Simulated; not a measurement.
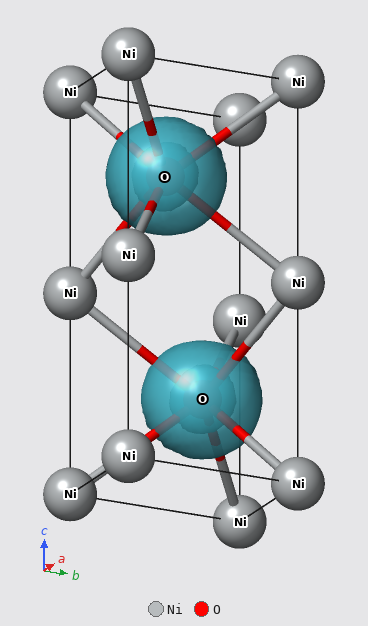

NiO. Isosurface of the ELF at 0.75 (cyan), seen at an oblique angle. Only the valence region is drawn (cores and ρ < 0.01 e/Å³ removed). Sticks mark near contacts.

Space group P6₃/mmc; started from the NiAs prototype, which need not be the ambient phase; changed on purpose from its base cell (volume × 1.040); computed pressure about −7 GPa in this cell; spin-polarised.

Theory: DFT PBE, scalar-relativistic, plane waves, PAW.

```cif
data_structure
_symmetry_space_group_name_H-M 'P 1'
_symmetry_Int_Tables_number 1
_cell_length_a 2.9588
_cell_length_b 2.9588
_cell_length_c 5.0962
_cell_angle_alpha 90.000
_cell_angle_beta 90.000
_cell_angle_gamma 120.000
_cell_volume 38.64
loop_
_atom_site_label
_atom_site_type_symbol
_atom_site_fract_x
_atom_site_fract_y
_atom_site_fract_z
_atom_site_occupancy
Ni1 Ni 0.00000 0.00000 0.00000 1
Ni2 Ni 0.00000 0.00000 0.50000 1
O1 O 0.33333 0.66667 0.25000 1
O2 O 0.66667 0.33333 0.75000 1
```

Q: Identify the bonds, lone pairs and shells in this picture.

A: The surface consists of two regions wrapped around O (the valence shell of each), counted in one cell of 4 atoms. Any copies at cell faces, edges or corners count once. Along the contacts the grid gives the following. Ni–O (2.13 Å): the ELF peaks at about 0.80 in the valence shell of O, 0.6 Å from its nucleus, and is about 0.15 at the midpoint; no shared electron pair shows on this line.

Q: Which magnetic arrangement did the calculation end in?

A: Antiferromagnetic in this solution, which needn't be the ground state, with every nearest magnetic neighbour opposed; site moments Ni: +1.4 μB and −1.4 μB in one cell of 4 atoms.

Q: Metal or insulator at this level of theory?

A: It is gapped, with a Kohn–Sham gap of 0.73 eV at the computed k-points (the band edges may lie off the mesh, which would make the gap smaller).

The PBE fixed-volume relaxation behind this (4 atoms in its input) needed 50 s on 2 threads of Arm Neoverse V1, with a peak memory of 0.53 GiB. Command: `dft run input.yaml --threads 2 --pin off --max-ram 2662MiB --backend cpu --events-out ev --progress --plain --runs-dir out`. The host was shared, and the program was a development build.
